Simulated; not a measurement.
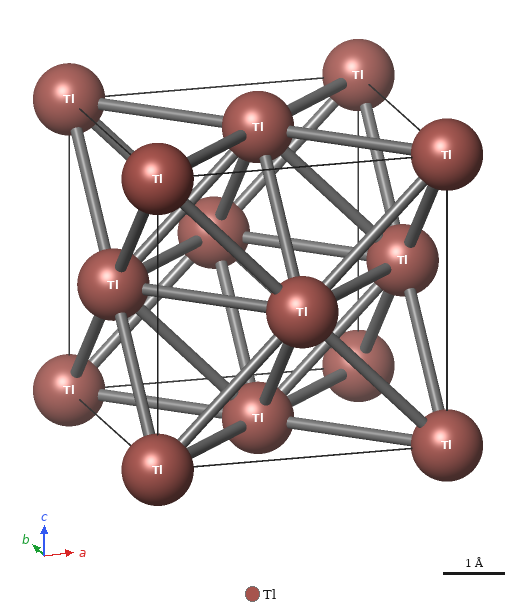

The starting point is a crystal of Tl (a generated structure, set up in Fm-3m). A ball-and-stick model of the conventional cell (4 times the calculation's cell), seen slightly off an axis. Lengths and directions refer to the drawn axes.

These are results of DFT, PBE, all-electron PAW with datasets made for the crystal, scalar-relativistic, not measurements. (plane-wave cutoff 260 eV; k-point mesh 14 × 14 × 14; occupations fermi dirac; smearing width 0.08 eV; no spin polarisation)

Now this is done to it. All lengths are scaled by +2.0 % (volume +6.0 %), the atoms keeping their fractional coordinates. No relaxation follows.

Q: Predict the response.

A: It costs 8.4 meV per atom. The pressure goes from 0.0 to −1.3 GPa. All forces vanish by symmetry. Near-neighbour distances before and after: Tl–Tl 3.532 → 3.601 Å. The space group stays Fm-3m (No. 225).

The changed structure in the same view:

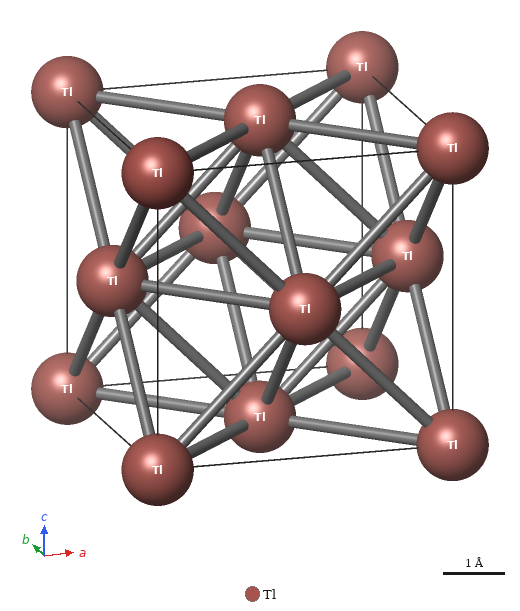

Of two timed runs behind this, the shorter took 8.1 s of wall time and the longer 11 s, on one thread of Arm Neoverse N1. Launch command: `dft run input.yaml --threads 1 --pin off --max-ram 2048MiB --backend cpu --events-out ev --progress --plain --runs-dir out`. The hosts were shared, and the program was a development build.
